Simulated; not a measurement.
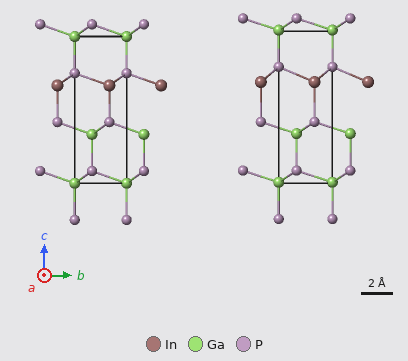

Two geometries of solid InGa₂P₃ (a generated structure, set up in P3m1) (coarse preliminary run), drawn at one scale. One is the start of a relaxation, the other its converged end. The picture is a ball-and-stick view of the cell of the calculation, seen along the a axis.

Theory: DFT PBE, scalar-relativistic, plane waves, PAW. (plane-wave cutoff 420 eV; k-point mesh 6 × 6 × 2; occupations gaussian; smearing width 0.1 eV; no spin polarisation; cell and atoms relaxed; force threshold 0.04 eV/Å; at most 70 steps)

Which one is relaxed?

The right one is the relaxed one. Over 3 accepted moves (4 points after the start) the energy falls by 104 meV per atom. Largest force component: 1.9 eV/Å at the start, 0.01 eV/Å at the end. The pressure goes from 10.24 to 0.01 GPa. The SCF was repeated once at an unchanged geometry on a basis and grid sized afresh for the cell, which shifted the energy by 0.7 meV per atom at most. The largest move relative to the cell is that of a P atom, 0.15 Å along +c. Largest moves by element: P 0.15 Å, Ga 0.07 Å, In 0.01 Å. Cell: a = b 3.867 → 3.999 Å (+3.4 %), c 9.473 → 9.827 Å (+3.7 %). Volume +10.9 %. Near-neighbour distances that change, for instance: In–P 2.368 → 2.572 Å, In–P 2.368 → 2.509 Å, Ga–P 2.368 → 2.429 Å, Ga–P 2.368 → 2.387 Å. Bond angles that change, for instance: In–P–In 109.5° → 105.7°, P–In–P 109.5° → 105.7°, P–In–P 109.5° → 113.0°. The space group stays P3m1 (No. 156). The run took 64 s on 1 thread of Intel(R) Xeon(R) Processor @ 2.50GHz (Skylake/Cascade Lake), on a shared host, peak memory 0.41 GiB.
